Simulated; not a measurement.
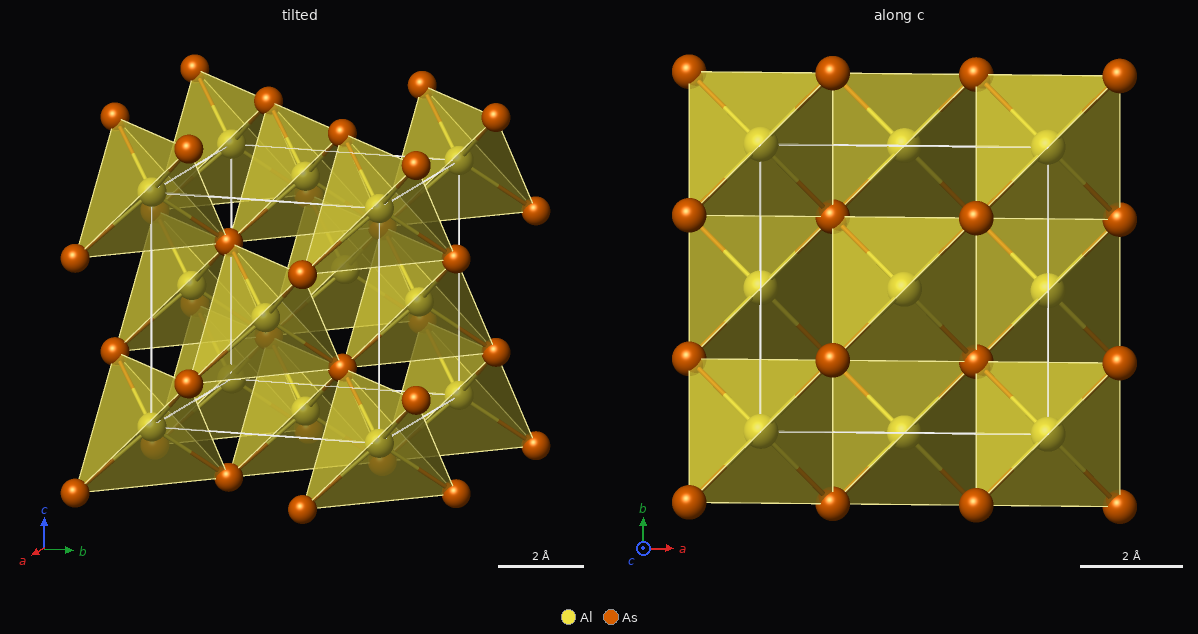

An orthographic polyhedral view of the structure, slightly off an axis and along the c axis. The parallelepiped is the drawn cell (a repeat of the simulation cell). A few atoms beyond the faces are included.

AlAs, a = 5.678 Å, b = 5.678 Å, c = 5.678 Å, α = 90.00°, β = 90.00°, γ = 90.57°. Strictly the space group is Imm2 (No. 44, within 0.01 Å). It is a distorted form of a face-centred cubic structure, space group F-43m (No. 216) within 0.25 Å: zinc blende (sphalerite type). Provenance: a structure type filled with these elements by a generator (whether the compound takes this form wasn't checked). The cell was then strained or its atoms displaced on purpose. A calculation with the program used it as input.

This one geometry was computed with an electronic-structure code (DFT, plane waves, PAW) at three levels of theory: PBE, HSE06 and r2SCAN. It was relaxed with r2SCAN and then strained.

**Which level gives the highest pressure at this volume, and what does that say about its equilibrium volume?**

Highest: PBE (1.9 GPa), which points to the largest equilibrium volume. Lowest, with the smallest volume: HSE06 (0.2 GPa) and r2SCAN (0.0 GPa). Levels within 0.5 GPa of each other can't be told apart.

**How does the band gap change with the level of theory?**

PBE: a gap of 1.41 eV, indirect; r2SCAN: a gap of 1.77 eV, indirect; HSE06: a gap of 2.04 eV, indirect.

**Collect the results in a table.**

| level | cutoff (eV) | k-mesh of the run's cell | gap (eV) | pressure (GPa) |
| --- | --- | --- | --- | --- |
| PBE | 420 | 8×8×8 | 1.41 | 1.9 |
| HSE06 | 420 | 6×6×6 | 2.04 | 0.2 |
| r2SCAN | 500 | 8×8×8 | 1.77 | 0.0 |

Gaps are taken on the k-mesh, the band path or extra points of each run.

Wall-clock times with 2 atoms in the input: PBE single point, 2 s; r2SCAN single point, 3.9 s; HSE06 single point, 39 s. They ran on 4 threads of Arm Neoverse V1. Launch command: `dft run input.yaml --threads 4 --pin off --max-ram 4608MiB --backend cpu --events-out ev --progress --plain --runs-dir out`. The times give a sense of scale, and aren't a controlled comparison. The hosts were shared, so the times are rough. The program was a development build.
